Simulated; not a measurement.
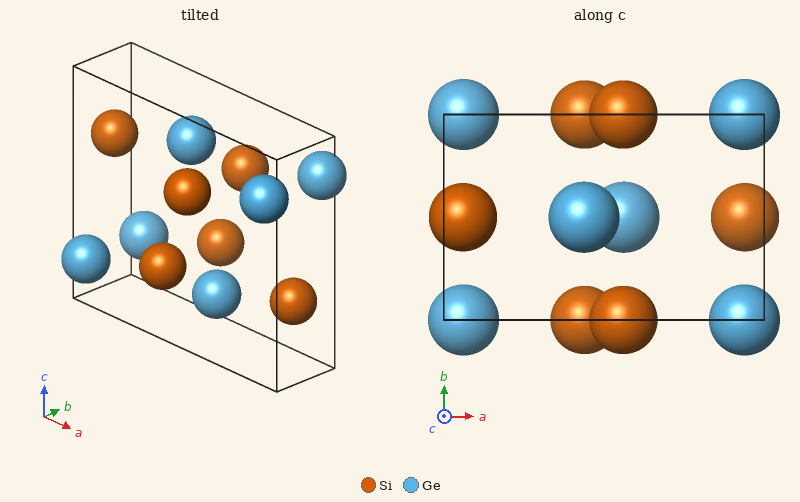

Spheres-only drawing of the structure, looking slightly off an axis and along the c axis. The wireframe shows the conventional unit cell.

SiGe, space group C2/m (No. 12), a = 6.797 Å, b = 4.103 Å, c = 6.789 Å, α = 90.00°, β = 109.49°, γ = 90.00°. Provenance: a structure type filled with these elements by a generator (whether the compound takes this form wasn't checked). The cell was then strained or its atoms displaced on purpose. It was run through an electronic-structure code as a DFT input.

This one geometry was computed with an electronic-structure code (DFT, plane waves, PAW) at three levels of theory: PBE, r2SCAN and HSE06. It was relaxed with r2SCAN and then strained.

> Which level gives the highest pressure at this volume, and what does that say about its equilibrium volume?

Highest: PBE (-1.1 GPa), which points to the largest equilibrium volume. Lowest, with the smallest volume: r2SCAN (-3.3 GPa) and HSE06 (-3.2 GPa). Levels within 0.5 GPa of each other can't be told apart.

> How does the band gap change with the level of theory?

PBE: a gap of 0.19 eV, indirect; r2SCAN: a gap of 0.44 eV, indirect; HSE06: a gap of 0.79 eV, indirect.

> Collect the results in a table.

| level | cutoff (eV) | k-mesh of the run's cell | gap (eV) | pressure (GPa) |
| --- | --- | --- | --- | --- |
| PBE | 420 | 8×8×8 | 0.19 | -1.1 |
| r2SCAN | 500 | 8×8×8 | 0.44 | -3.3 |
| HSE06 | 420 | 6×6×6 | 0.79 | -3.2 |

Gaps are taken on the k-mesh, the band path or extra points of each run.

Wall time of the runs with 4 atoms in the input: PBE single point, 5.2 s; r2SCAN single point, 13 s; HSE06 single point, 3.1 min. They ran on 4 threads of Arm Neoverse V1. Launch command: `dft run input.yaml --threads 4 --pin off --max-ram 3686MiB --backend cpu --events-out ev --progress --plain --runs-dir out`. Each time covers all that its run computed. The hosts were shared, so the times are rough. The program was a development build.
